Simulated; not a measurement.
# Run report: AlGa₃As₄, band-structure calculation (part 2 of 2)

The same run, continued: AlGa₃As₄ (Pmm2, 8 atoms in the cell); DFT, PBE0, plane waves, PAW, no spin polarisation; cutoff 420 eV, 4×2×4 k-mesh, fixed occupations. The structure was built on a prototype by a generator; it need not be a known phase. The geometry comes from this level: r2SCAN.

Geometry of the input (Å; fractional positions):
```
4.0126  0.0000  0.0000
0.0000  8.0207  0.0000
0.0000  0.0000  5.6643
Al 0.0000  0.0000  0.0009
As 0.5000  0.0000  0.2499
Ga 0.5000  0.2505  0.5000
As 0.0000  0.2499  0.7502
Ga 0.0000  0.5000  -0.0007
As 0.5000  0.5000  0.2493
Ga 0.5000  0.7495  0.5000
As 0.0000  0.7501  0.7502
```

### Output, continued
```
--- Stress (GPa, compression-positive) ---
        0.632315       0.000000       0.000000
        0.000000       0.688820       0.000000
        0.000000       0.000000      -0.125150
  P = ⅓ Tr σ = 0.3987 GPa (3.987 kbar)
--- Band table (eV; the first three rows and the last of 18) ---
  k-point 0: bands = ["-31.5890", "-31.5884", "-31.5826", "-31.5807", "-31.5715", "-31.5186", "-31.5186", "-31.5176", "-31.5173", "-31.4976", "-31.4974", "-31.4950", "-31.4939", "-31.4902", "-31.4901", "-31.4444", "-31.4395", "-31.4209", "-31.4161", "-31.4123", "-10.5715", "-10.5437", "-10.5347", "-10.5038", "-10.5015", "-10.4936", "-10.4913", "-10.4751", "-10.4693", "-10.4521", "-10.4395", "-10.4349", "-10.4286", "-10.4262", "-10.4145", "-6.8945", "-5.2339", "-5.1268", "-4.2857", "-0.2561", "0.8412", "1.2808", "3.3510", "3.3632", "4.0594", "4.0689", "5.5842", "5.6456", "6.8728", "6.8730", "6.9104", "9.1990", "9.6326", "10.0613", "11.2095", "11.3812", "12.2336"]
  k-point 1: bands = ["-31.5890", "-31.5884", "-31.5826", "-31.5807", "-31.5715", "-31.5186", "-31.5186", "-31.5176", "-31.5173", "-31.4976", "-31.4974", "-31.4950", "-31.4939", "-31.4902", "-31.4901", "-31.4444", "-31.4395", "-31.4209", "-31.4161", "-31.4123", "-10.5662", "-10.5463", "-10.5337", "-10.5004", "-10.4995", "-10.4976", "-10.4945", "-10.4799", "-10.4743", "-10.4504", "-10.4383", "-10.4336", "-10.4282", "-10.4266", "-10.4142", "-6.6437", "-5.1744", "-5.0889", "-4.8869", "0.1923", "0.3510", "0.9050", "4.3324", "4.3378", "4.5099", "4.5217", "5.1312", "5.6145", "5.6924", "6.2162", "6.2219", "9.7095", "10.4914", "10.5032", "10.6956", "11.2492", "11.5525"]
  k-point 2: bands = ["-31.5890", "-31.5884", "-31.5826", "-31.5807", "-31.5715", "-31.5186", "-31.5186", "-31.5176", "-31.5173", "-31.4976", "-31.4974", "-31.4950", "-31.4939", "-31.4902", "-31.4901", "-31.4444", "-31.4395", "-31.4209", "-31.4161", "-31.4123", "-10.5568", "-10.5525", "-10.5326", "-10.5044", "-10.4955", "-10.4954", "-10.4952", "-10.4866", "-10.4810", "-10.4485", "-10.4372", "-10.4324", "-10.4278", "-10.4271", "-10.4139", "-5.9915", "-5.8626", "-5.1109", "-4.9896", "-0.2592", "0.0078", "2.5413", "2.9848", "5.0413", "5.0600", "5.1773", "5.1840", "5.6789", "5.7260", "5.7406", "5.7826", "9.3159", "9.6728", "10.2743", "10.5583", "11.7756", "11.8172"]
  k-point 17: bands = ["-31.5890", "-31.5887", "-31.5818", "-31.5802", "-31.5716", "-31.5188", "-31.5188", "-31.5167", "-31.5166", "-31.4973", "-31.4972", "-31.4943", "-31.4941", "-31.4904", "-31.4903", "-31.4444", "-31.4394", "-31.4211", "-31.4163", "-31.4111", "-10.5641", "-10.5581", "-10.5466", "-10.5249", "-10.4865", "-10.4831", "-10.4812", "-10.4801", "-10.4704", "-10.4397", "-10.4383", "-10.4380", "-10.4364", "-10.4221", "-10.4202", "-4.7737", "-4.7314", "-4.7060", "-4.6105", "-0.0796", "-0.0732", "-0.0717", "0.6718", "3.4685", "3.4920", "3.5150", "3.6783", "4.8434", "4.8808", "4.9298", "4.9472", "11.3212", "11.4946", "11.5252", "12.0034", "12.3906", "12.4403"]
```

### File rho_z.tsv
```
# z_ang	rho[e/angstrom^3]
# format = dft-planar-average/11
# lattice	4.012582367	0.000000000	0.000000000
# lattice	0.000000000	8.020749913	0.000000000
# lattice	0.000000000	0.000000000	5.664320478
# sites	8
# site	13	0.000000000	0.000000000	0.005377411
# site	33	2.006291183	0.000000000	1.415764987
# site	31	2.006291183	2.009538865	2.832399285
# site	33	0.000000000	2.004193769	4.249552047
# site	31	0.000000000	4.010374956	-0.003950819
# site	33	2.006291183	4.010374956	1.411867193
# site	31	2.006291183	6.011211048	2.832399285
# site	33	0.000000000	6.016556144	4.249552047
0.000000	6.315236e-1
0.141608	5.385468e-1
0.283216	3.701760e-1
0.424824	2.595747e-1
0.566432	2.261781e-1
0.708040	2.430701e-1
0.849648	3.138855e-1
0.991256	4.740681e-1
1.132864	7.345964e-1
1.274472	1.007404e0
1.416080	1.125349e0
1.557688	1.000568e0
1.699296	7.264617e-1
1.840904	4.706550e-1
1.982512	3.192163e-1
2.124120	2.621303e-1
2.265728	2.717657e-1
2.407336	3.685446e-1
2.548944	6.133234e-1
2.690552	9.620089e-1
2.832160	1.143462e0
2.973768	9.631714e-1
3.115376	6.145747e-1
3.256984	3.693228e-1
3.398592	2.722470e-1
3.540200	2.626308e-1
3.681808	3.200679e-1
3.823416	4.721433e-1
3.965024	7.284416e-1
4.106632	1.002093e0
4.248240	1.125347e0
4.389848	1.005846e0
4.531456	7.325910e-1
4.673064	4.726767e-1
4.814672	3.134516e-1
4.956280	2.435657e-1
5.097888	2.280898e-1
5.239496	2.646153e-1
5.381104	3.795959e-1
5.522712	5.477088e-1
```

### File v_z.tsv
```
# z_ang	v_es[eV]	v_tot[eV]
# format = dft-planar-average/11
# xc	pbe0
# density_cutoff_ev	1680
# datasets	Al=:simpson_from_first_knot:soft:fock:shift=0	As=:simpson_from_first_knot:soft:fock:shift=0	Ga=:simpson_from_first_knot:soft:fock:shift=0
# lattice	4.012582367	0.000000000	0.000000000
# lattice	0.000000000	8.020749913	0.000000000
# lattice	0.000000000	0.000000000	5.664320478
# sites	8
# site	13	0.000000000	0.000000000	0.005377411
# site	33	2.006291183	0.000000000	1.415764987
# site	31	2.006291183	2.009538865	2.832399285
# site	33	0.000000000	2.004193769	4.249552047
# site	31	0.000000000	4.010374956	-0.003950819
# site	33	2.006291183	4.010374956	1.411867193
# site	31	2.006291183	6.011211048	2.832399285
# site	33	0.000000000	6.016556144	4.249552047
0.000000	5.729774e0	-1.397840e0
0.141608	5.712558e0	-1.404041e0
0.283216	5.663810e0	-1.424177e0
0.424824	5.520520e0	-1.528444e0
0.566432	5.268950e0	-1.752392e0
0.708040	5.182864e0	-1.877812e0
0.849648	5.497397e0	-1.681660e0
0.991256	6.097211e0	-1.224614e0
1.132864	6.741673e0	-7.056596e-1
1.274472	7.248967e0	-2.822039e-1
1.416080	7.449176e0	-1.113768e-1
1.557688	7.271045e0	-2.629103e-1
1.699296	6.789208e0	-6.657079e-1
1.840904	6.173354e0	-1.169424e0
1.982512	5.580545e0	-1.654044e0
2.124120	5.241624e0	-1.939015e0
2.265728	5.263941e0	-1.933601e0
2.407336	5.396794e0	-1.852747e0
2.548944	5.404399e0	-1.897524e0
2.690552	5.356800e0	-1.984007e0
2.832160	5.340878e0	-2.014947e0
2.973768	5.355145e0	-1.986630e0
3.115376	5.400835e0	-1.902935e0
3.256984	5.390309e0	-1.861860e0
3.398592	5.255010e0	-1.945577e0
3.540200	5.233271e0	-1.950320e0
3.681808	5.575635e0	-1.661705e0
3.823416	6.172656e0	-1.172267e0
3.965024	6.791290e0	-6.648166e-1
4.106632	7.274110e0	-2.600472e-1
4.248240	7.452387e0	-1.075416e-1
4.389848	7.252382e0	-2.773264e-1
4.531456	6.746696e0	-6.987206e-1
4.673064	6.105321e0	-1.214584e0
4.814672	5.508833e0	-1.669999e0
4.956280	5.196329e0	-1.865298e0
5.097888	5.279166e0	-1.740688e0
5.239496	5.523771e0	-1.522392e0
5.381104	5.662746e0	-1.423392e0
5.522712	5.711435e0	-1.404242e0
```

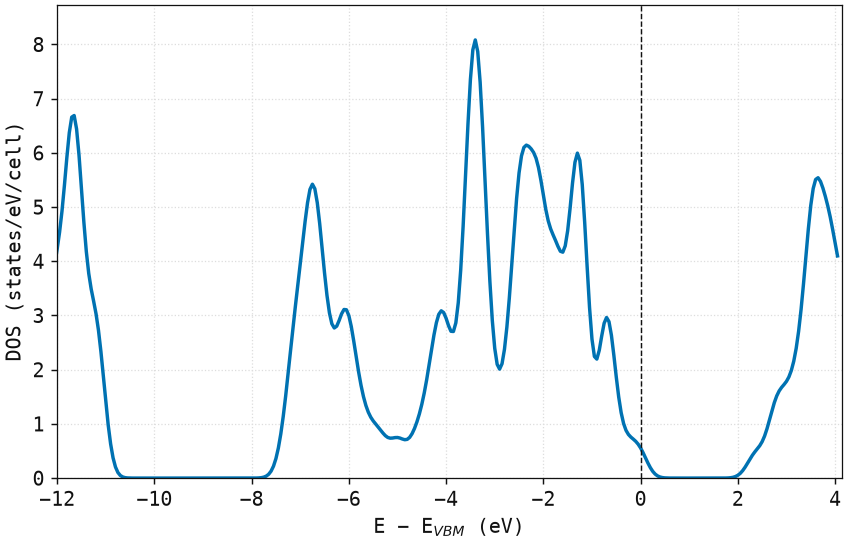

Fig. 1: Density of states (the curve is built from the levels of the k mesh with Gaussians 0.4 eV wide, which also blur the band edges), with energies from the valence-band top. There is a gap of 2.29 eV on the k-point mesh. Small ripples come from the finite k-point mesh.

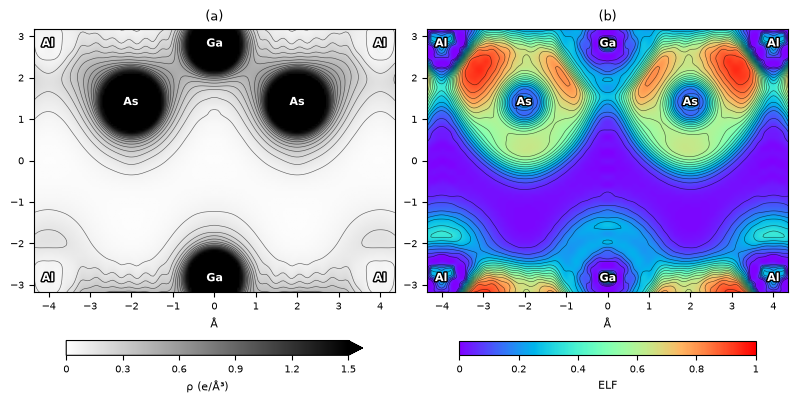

Fig. 2: (a) valence electron density; (b) electron localisation function on the (100) plane of the conventional cell. The section cuts through Al, As and Ga sites. Al–As (2.46 Å): ρ is about 0.49 e/Å³ halfway; the ELF peaks at about 0.95 between the atoms (a shared electron pair). Away from the nuclei the density in this plane falls to 0.01 e/Å³ at its lowest. The plotted fields are those of the smooth pseudo-waves, so they aren't physical inside the PAW spheres.

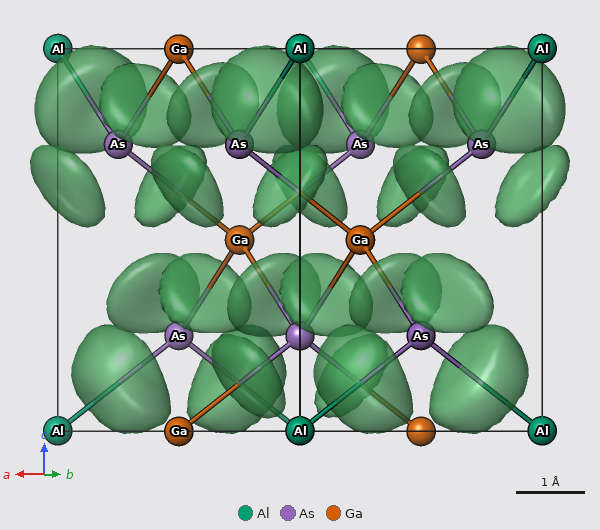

Fig. 3: Isosurface of the ELF at 0.7 (green), seen along [110]. Core shells and regions of very low density are left out. Sticks mark near contacts. The outline is the cell set on symmetry axes.

### Results in brief

| quantity | value |
| --- | --- |
| outcome | converged |
| space group (tolerance 0.01 Å) | Pmm2 (25) |
| electrons treated | 102 |
| free energy | −31321.0654 eV |
| Fermi energy | 6.910 eV |
| gap on the k-point mesh | 2.29 eV |
| pressure | 0.40 GPa |
| largest force (length of the vector) | 0.017 eV/Å |
| hardware | 4 threads of Intel Xeon @ 2.50GHz (Skylake/Cascade Lake), 189 GiB of memory available, shared host |
| wall time | 7.2 min (CPU time 24 min) |
| peak memory | 3.6 GiB |

The program warns: the exchange loop's threshold is looser than advised for the stress; the SCF threshold is looser than advised for the printed stress.
